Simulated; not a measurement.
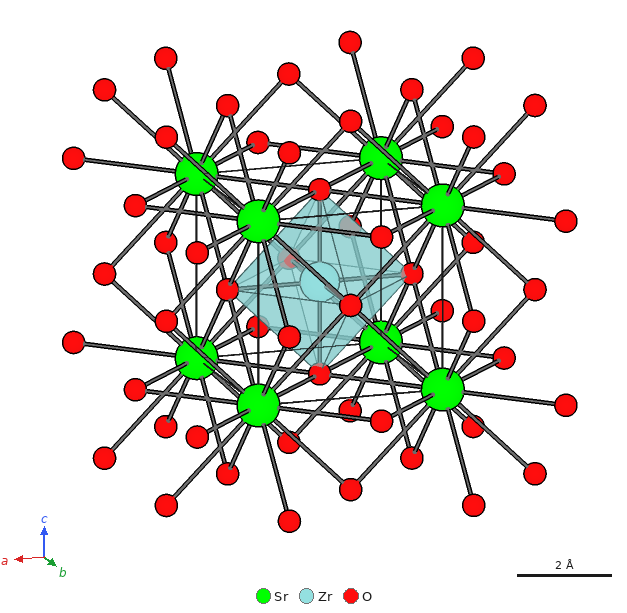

Structure drawing (polyhedral), viewed from a general direction. The simulation cell is drawn as a box. Some neighbours outside the box are added.

The run was set up as follows:
```yaml
crystal:
  lattice:
    - [4.1476675949, 0.0, 0.0]
    - [0.0, 4.1476675949, 0.0]
    - [0.0, 0.0, 4.064714243]
  atoms:
    - { symbol: Sr, position: [0.0, 0.0, 0.0] }
    - { symbol: Zr, position: [0.5, 0.5, 0.5] }
    - { symbol: O, position: [0.5, 0.5, 0.0] }
    - { symbol: O, position: [0.5, 0.0, 0.5] }
    - { symbol: O, position: [0.0, 0.5, 0.5] }
kpoints:
  mp_grid: { grid: [6, 6, 6] }
  band_path:
    path: [[0.0, 0.0, 0.0], [0.0, 0.5, 0.0], [0.5, 0.5, 0.0], [0.5, 0.5, 0.5]]
    npoints: 1
hamiltonian:
  xc: pbe
scf:
  occupations: { method: fermi_dirac, width: 0.02 }
  n_extra_bands: 5
output:
  forces: true
  stress: true
  eigenvalues: true
  write_density: true
  write_potential: true
  elf: true
  volumetric_format: npy
```
Run as:
```sh
dft run input.yaml --threads 2 --pin off --max-ram 20275MiB --backend cpu --events-out ev --progress --plain --runs-dir out
```

Theory: DFT, PBE, plane waves, PAW. Numerical settings: plane waves up to 420 eV, a 6×6×6 grid in reciprocal space, Fermi-Dirac smearing of 0.02 eV, no spin polarisation.

Metal or not?

An insulator at this level, with a gap of 3.34 eV, indirect; the smallest direct gap is 3.56 eV.

Under what pressure is the structure?

The computed pressure is 6.4 GPa (compressed: it would expand). The stress isn't hydrostatic: its largest component is 10.3 GPa in size.

Origin of the cell: a structure type filled with these elements by a generator (whether the compound takes this form wasn't checked). The cell was then strained or its atoms displaced on purpose. It was the input of a calculation with the program.

At this level of theory the run's own cell isn't at rest (compressed, at 6 GPa), so its distances can differ from those at equilibrium, the more so the softer the solid.

Timing: the PBE single point behind this (5 atoms in its input) took 2 s of wall time on 2 threads of AMD EPYC 7R13 (Zen 3), with a peak memory of 0.58 GiB. The host was shared with other jobs. The program was a development build.
